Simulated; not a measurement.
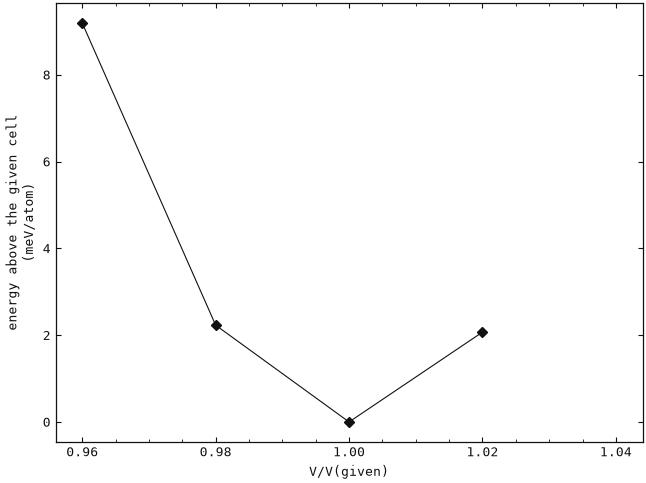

Plotted: energy above the given cell against V/V(given) for GdPd, space group Cmcm (No. 63) (cell built by us, not taken from a database).

Structure:
```yaml
crystal:
  lattice:
    - [1.92520, -5.41625, 0.00000]
    - [1.92520, 5.41625, 0.00000]
    - [0.00000, 0.00000, 4.63445]
  atoms:
    - { symbol: Gd, position: [0.86232, 0.13768, 0.25000] }
    - { symbol: Gd, position: [0.13768, 0.86232, 0.75000] }
    - { symbol: Pd, position: [0.58494, 0.41506, 0.25000] }
    - { symbol: Pd, position: [0.41506, 0.58494, 0.75000] }
```

How it was computed, with an electronic-structure code: plane-wave density functional theory, PAW datasets, Gaussian smearing 0.05 eV: equation of state, the given zero-pressure cell scaled in volume with shape and atoms relaxed (as far as symmetry leaves them free). Level: RPBE, collinear spin. Hubbard U_eff: Gd 6 eV. The state reached is ferromagnetic.

exact exchange fraction 0; fraction rule fixed; exchange screening 0 1/Å; wave cutoff 420 eV; k mesh 8×8×8.

V(given) is 24.16 Å³/atom.

The point at V/V(given) 1.04 is left out of the plot. What does the calculation give there?

```tsv
V/V(given)	energy above the given cell (meV/atom)
1.04	8.10
```

Note: filled bands differ between k-points; no spin-orbit coupling, which matters for these elements; state of the open shells carried from another run.

Cost: 5 of the runs behind this (RPBE+U fixed-volume relaxation; inputs of 4 atoms) took 28 to 50 s of wall time each (median 46 s), on 4 threads of Intel Xeon 6975P-C (Granite Rapids). Launch command: `dft run input.yaml --threads 4 --pin off --max-ram 8192MiB --backend cpu --events-out ev --progress --plain --runs-dir out`. The hosts were shared, so the times are rough. The program was a development build.
